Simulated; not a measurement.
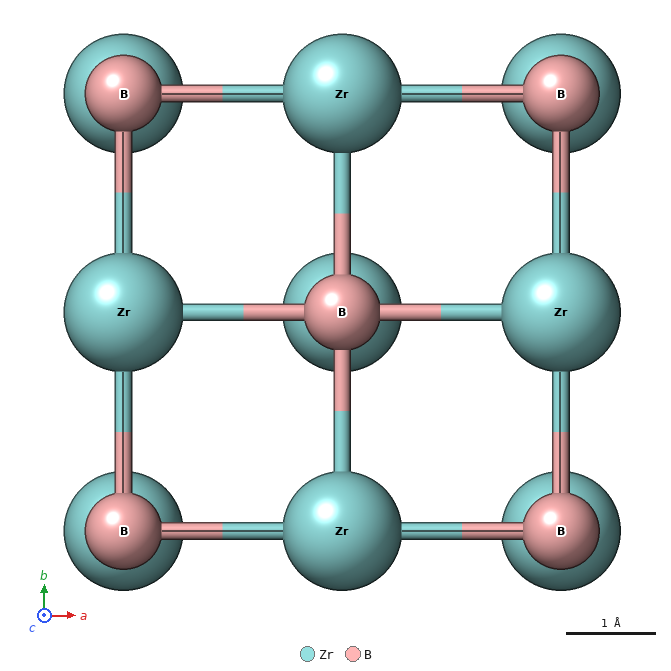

We look at a ball-and-stick model of the crystal along the c axis. Atoms at the boundary of the conventional unit cell (the box) are drawn once for each face, edge or corner they touch.

Cell dimensions are a = 4.916 Å, b = 4.916 Å, c = 4.916 Å, α = 90.00°, β = 90.00°, γ = 90.00°.

Treated as bonds: B–Zr up to 3.10 Å (cut-off distances).

The composition is ZrB.

**Lattice type?**

Face-centred cubic.

**Give the coordination environment of Zr.**

Six B in an octahedral arrangement at about 2.5 Å. Some metal-metal contacts may not be counted.

**In how many dimensions do the bonds extend?**

The bonds build a three-dimensional framework.

Provenance: a structure type known for this compound. The cell was then set to another volume. It went into a calculation with the program.

The r2SCAN single point behind this (2 atoms in its input) took 2.2 s of wall time on 2 threads of Arm Neoverse V2, with a peak memory of 0.39 GiB. The host was shared, and the program was a development build.
